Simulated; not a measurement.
## Electronic structure of GaN in real space

```yaml
crystal:
  lattice:
    - [2.10852, 0.00000, -2.10852]
    - [-2.10852, 2.10852, 0.00000]
    - [4.46921, 4.46921, 4.46921]
  atoms:
    - { symbol: Ga, position: [0.00000, 0.00000, 0.00000] }
    - { symbol: Ga, position: [0.66667, 0.33333, 0.33333] }
    - { symbol: Ga, position: [0.33333, 0.66667, 0.66667] }
    - { symbol: N, position: [0.33333, 0.66667, 0.16667] }
    - { symbol: N, position: [0.00000, 0.00000, 0.50000] }
    - { symbol: N, position: [0.66667, 0.33333, 0.83333] }
```

Space group R-3m; started from the rocksalt prototype, which need not be the ambient phase; changed on purpose from its base cell (shear 111 strain +6.0%); computed pressure about −14 GPa in this cell.

These are results of an electronic-structure code, DFT, HSE06, plane waves, PAW, not measurements.

In a PAW calculation such maps are meaningful between the atoms, not at the nuclei.

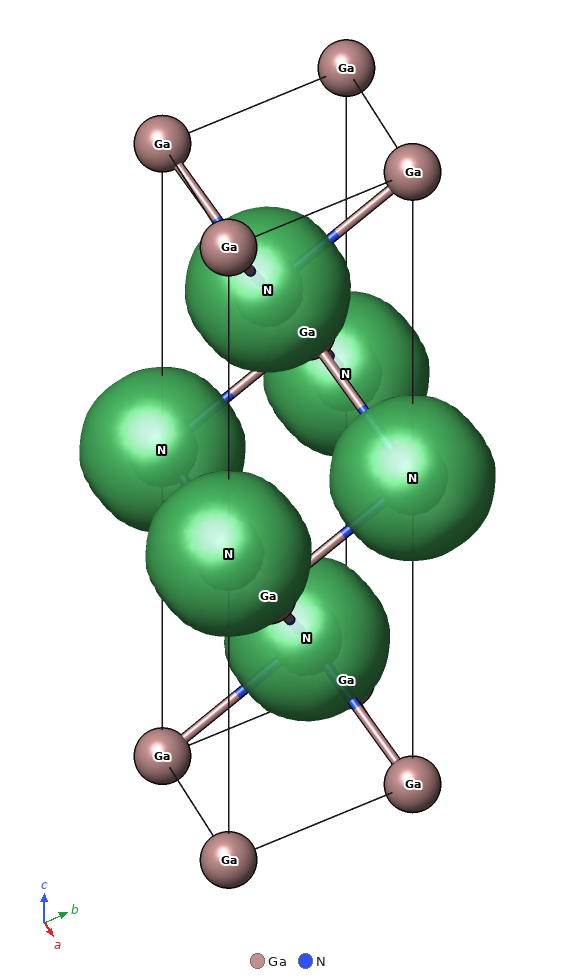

Figure 1. Isosurface of the electron localisation function at 0.65 (green), seen at an oblique angle. Only the valence region is drawn (cores and ρ < 0.01 e/Å³ removed). Sticks mark near contacts.

### Identify the bonds, lone pairs and shells in this picture.

The surface consists of three regions wrapped around N (the valence shell of each), counted in one cell of 6 atoms. Regions shared between cells count once.


Ga–N (2.15 Å): the ELF peaks at about 0.85 in the valence shell of N, 0.7 Å from its nucleus, and is about 0.35 at the midpoint.

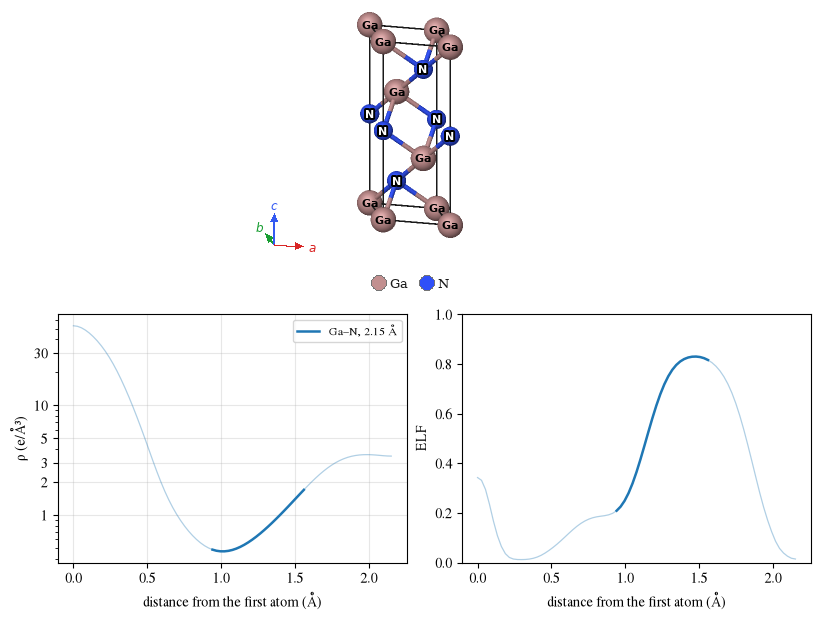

Figure 2. Valence electron density and ELF along straight lines between neighbouring atoms. Thin, pale parts lie inside the atomic spheres. The structure is drawn too.

### What can be read from the curves?

Ga–N (2.15 Å): ρ is about 0.48 e/Å³ halfway; the ELF peaks at about 0.85 in the valence shell of N, 0.7 Å from its nucleus, and is about 0.35 at the midpoint.

### Does the calculation make it a metal, or give it a gap?

It is gapped, with a Kohn–Sham gap of 1.2 eV on the k-point mesh (the band edges may lie off the mesh, which would make the gap smaller).

Timing: the HSE06 single point behind this (2 atoms in its input) took 20 s (wall time) on 4 threads of Intel Xeon 6975P-C (Granite Rapids). The command was `dft run input.yaml --threads 4 --pin off --max-ram 3686MiB --backend cpu --events-out ev --progress --plain --runs-dir out`. The host was shared, so the time is rough. The program was a development build.
